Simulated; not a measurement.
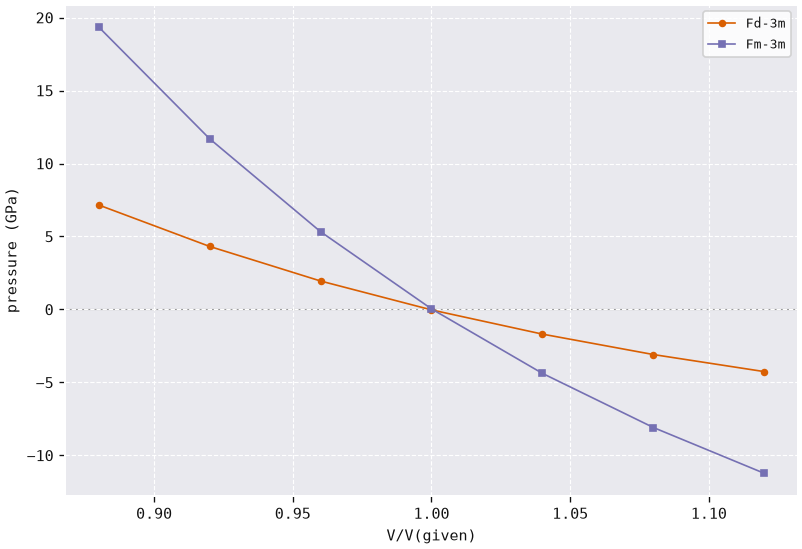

Plotted: pressure against V/V(given), with one curve for each structure, for Be.

Calculation: plane-wave DFT, scalar-relativistic PAW made under PBE with cores redone for the functional, no dispersion; the given relaxed cell is scaled uniformly, energy at zero smearing counts from the unscaled cell, pressure at the given Fermi-Dirac smearing is positive in compression. Level: PBEsol, no spin polarisation.

wave cutoff 420 eV; smearing width 0.1 eV.

Settings that differ: Fd-3m: k mesh 13×13×13; Fm-3m: k mesh 28×28×28; V(given) differs: Fd-3m 14.48 Å³/atom, Fm-3m 7.80 Å³/atom.

### Order the curves by fitted bulk modulus, smallest first.

Fd-3m 46, Fm-3m 121 GPa.

### For Fd-3m: how does the pressure vary with V/V(given)?

It falls from 7.16 GPa at V/V(given) 0.88 to −4.26 GPa at 1.12, and changes sign near 1.00.

### For Fm-3m: what does the pressure do across the range?

It falls from 19.36 GPa at V/V(given) 0.88 to −11.23 GPa at 1.12, and changes sign near 1.00.

Time and hardware: 14 timed runs behind this (PBEsol equation of state) took 0.6 to 2.4 s of wall time each (median 1 s), on 2 threads (processor not recorded). The program was a development build.
